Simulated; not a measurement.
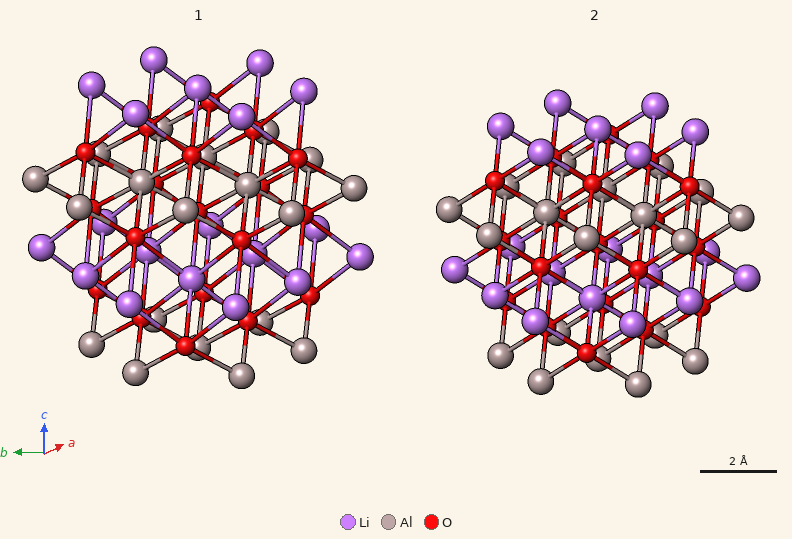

Two geometries of a crystal of LiAlO2 (a generated structure, set up in R-3m), drawn at one scale. One is the start of a relaxation, the other its converged end. The picture is a ball-and-stick view of the atoms within 4.2 Å of the atom that moves most (axes of the conventional cell (3 times the calculation's cell)), seen from a free direction. Lengths and directions refer to the drawn axes.

Level of theory: DFT, PBE, plane waves, PAW. Settings: plane-wave cutoff 420 eV; k-point mesh 10 × 10 × 10; occupations fermi dirac; smearing width 0.02 eV; no spin polarisation; cell and atoms relaxed; force threshold 0.005 eV/Å.

Which one is relaxed?

Answer. Structure 1 is the relaxed one. The largest moves relative to the cell, 0.17 Å, are those of O atoms. Li and Al stay in place. The volume changes by +34.5 %, with a = b 2.591 → 2.826 Å (+9.1 %), c 12.691 → 14.349 Å (+13.1 %). Near-neighbour distances that change, for instance: Li–O 1.832 → 2.125 Å, Al–O 1.832 → 1.929 Å. Among the angles between lasting bonds that change: Li–O–Al 180.0° → 172.4°, Li–O–Li 90.0° → 83.3°, O–Li–O 90.0° → 96.7°. The space group stays R-3m (No. 166). Over 9 accepted moves (12 points after the start) the energy falls by 407 meV per atom. The largest force component goes from 1.8 to 0.00021 eV/Å. The pressure goes from 69.89 to 0.01 GPa. At 3 points the geometry stayed and the basis and grid were re-selected for the new cell (energy shift of 39.6 meV per atom at most each time). The run took 39 s on 2 threads of Arm Neoverse N1, on a shared host, peak memory 0.42 GiB.
